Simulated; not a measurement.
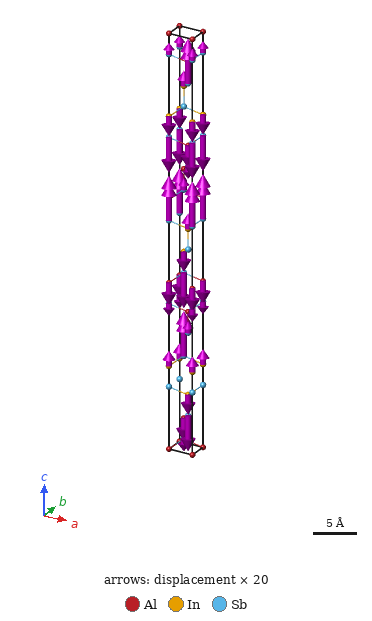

A relaxation of a crystal of Al3In2Sb5 (a generated structure, set up in R3m) (coarse preliminary run). The starting structure is drawn; purple arrows show the displacements (the part carried along by the change of the cell is left out), 20 times their true length.

Style: ball-and-stick. Shown: the conventional cell (3 times the calculation's cell), slightly off an axis. Lengths and directions refer to the drawn axes.

Theory: DFT PBE, scalar-relativistic, plane waves, PAW.

Input file:
```yaml
crystal:
  lattice:
    - [2.06303946, 1.19109639, 16.84464665]
    - [-2.06303946, 1.19109639, 16.84464665]
    - [0.0, -2.38219278, 16.84464665]
  atoms:
    - { symbol: Al, position: [0.0, 0.0, 0.0] }
    - { symbol: Al, position: [0.4, 0.4, 0.4] }
    - { symbol: Al, position: [0.6, 0.6, 0.6] }
    - { symbol: In, position: [0.8, 0.8, 0.8] }
    - { symbol: In, position: [0.2, 0.2, 0.2] }
    - { symbol: Sb, position: [0.05, 0.05, 0.05] }
    - { symbol: Sb, position: [0.45, 0.45, 0.45] }
    - { symbol: Sb, position: [0.85, 0.85, 0.85] }
    - { symbol: Sb, position: [0.25, 0.25, 0.25] }
    - { symbol: Sb, position: [0.65, 0.65, 0.65] }
basis:
  ecutwfc: 420
kpoints:
  mp_grid: { grid: [6, 6, 6] }
hamiltonian:
  xc: pbe
scf:
  occupations: { method: gaussian, width: 0.1 }
  lower_state_search: "off"
output:
  forces: true
  stress: true
  eigenvalues: true
relax:
  adjacent_minimum: "off"
  f_tol: 0.04
  max_steps: 70
  cell: { stress_tol: 0.4 }
```

Run as
```bash
dft run input.yaml --threads 4 --pin off --max-ram 8192MiB --backend cpu --events-out ev --progress --plain --runs-dir out
```

Which element moves most?

Answer. Antimony: up to 0.23 Å, against 0.15 Å for aluminium.

What did the optimiser do to the structure, and how much energy did it gain?

Answer. After 4 accepted moves (5 points after the start) the energy has fallen by 4.621 eV per cell of the calculation. Largest force component: 1.8 eV/Å at the start, 0.036 eV/Å at the end. Pressure: 23.01 GPa at the start and 0.21 GPa at the end. The SCF was repeated once at an unchanged geometry on a basis and grid sized afresh for the cell, which shifted the energy by 41.2 meV per cell of the calculation at most. The largest move relative to the cell is that of Sb7, 0.23 Å along +c. Largest moves by element: Sb 0.23 Å, Al 0.15 Å, In 0.12 Å. The drawn cell changes as follows: a = b 4.126 → 4.507 Å (+9.2 %), c 50.534 → 55.288 Å (+9.4 %); the volume changes by +30.5 %. Some distances before and after: In5–Sb9 2.527 → 2.860 Å, In4–Sb8 2.527 → 2.841 Å, In4–Sb7 2.527 → 2.809 Å, Al1–Sb10 2.527 → 2.736 Å. Among the angles between lasting bonds that change: Sb8–In5–Sb8 109.5° → 106.7°, In5–Sb8–In5 109.5° → 106.7°, Sb8–In5–Sb9 109.5° → 112.1°. The space group stays R3m (No. 160). The run took 110 s on 4 threads of Arm Neoverse V1 (shared host), peak memory 1 GiB.
